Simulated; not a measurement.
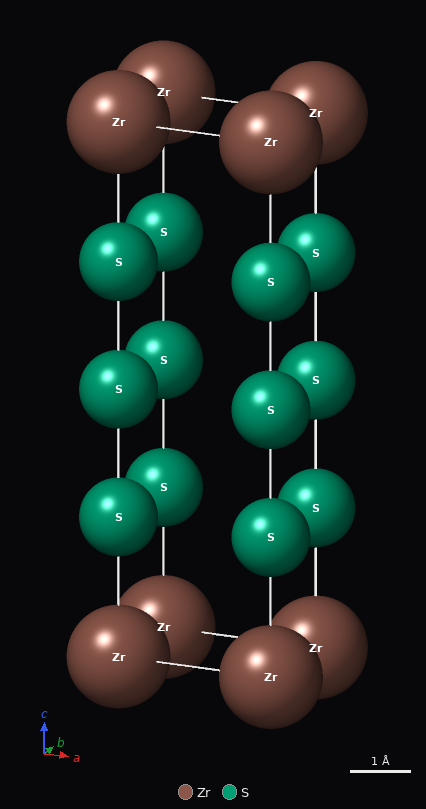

Spheres-only representation of a periodic structure, projected slightly off an axis. The simulation cell is outlined; an atom on or near a face, edge or corner is repeated at each equivalent position.

Input used:
```yaml
crystal:
  lattice:
    - [3.4874077205, 0.0, 0.0]
    - [-1.7437038602, 3.0201836793, 0.0]
    - [0.0, 0.0, 9.106937178]
  atoms:
    - { symbol: Zr, position: [0.0, 0.0, 0.0] }
    - { symbol: S, position: [0.0, 0.0, 0.2612733817] }
    - { symbol: S, position: [0.0, 0.0, 0.7387266183] }
    - { symbol: S, position: [0.0, 0.0, 0.5] }
basis:
  ecutwfc: 420
kpoints:
  mp_grid: { grid: [18, 18, 6] }
  band_path:
    path:
      - [[0.0, 0.0, 0.0], [0.5, 0.0, 0.0], [0.33333333, 0.33333333, 0.0], [0.0, 0.0, 0.0], [0.0, 0.0, 0.5], [0.5, 0.0, 0.5], [0.33333333, 0.33333333, 0.5], [0.0, 0.0, 0.5]]
      - [[0.5, 0.0, 0.5], [0.5, 0.0, 0.0]]
      - [[0.33333333, 0.33333333, 0.5], [0.33333333, 0.33333333, 0.0]]
    npoints: 14
hamiltonian:
  xc: pbe
scf:
  occupations: { method: gaussian, width: 0.1 }
  n_extra_bands: 10
output:
  forces: true
  stress: true
  eigenvalues: true
  populations: true
  dos: { projected: true, de: 0.02, nscf_kmesh: { grid: [22, 22, 8] } }
  bader: true
  write_density: true
  write_potential: true
  elf: true
  volumetric_format: npy
```
Run as:
```sh
dft run input.yaml --threads 1 --pin off --max-ram 2560MiB --backend cpu --events-out ev --progress --plain --runs-dir out
```

Electronic-structure method: unnamed code, DFT PBE, scalar-relativistic, plane waves, PAW. Parameters: a kinetic-energy cutoff of 420 eV, an 18×18×6 k-point grid, Gaussian smearing of 0.1 eV, no spin polarisation.

### How are the electrons shared out in a Bader analysis?

Zr +0.95 e; S -0.55 to +0.15 e.

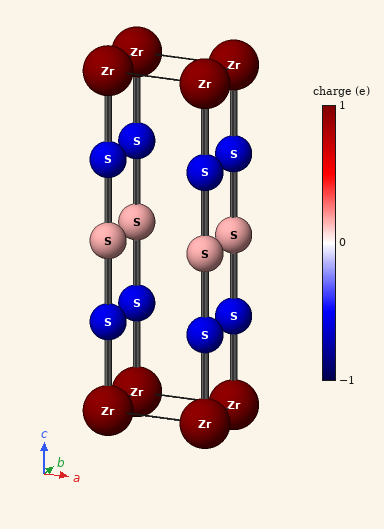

The atoms coloured by those charges.

The structure comes from a random cell made by a generator, so it need not be a real form of the compound. Earlier steps of the study may have refined or changed the cell and positions. It was run through an electronic-structure code as a DFT input.
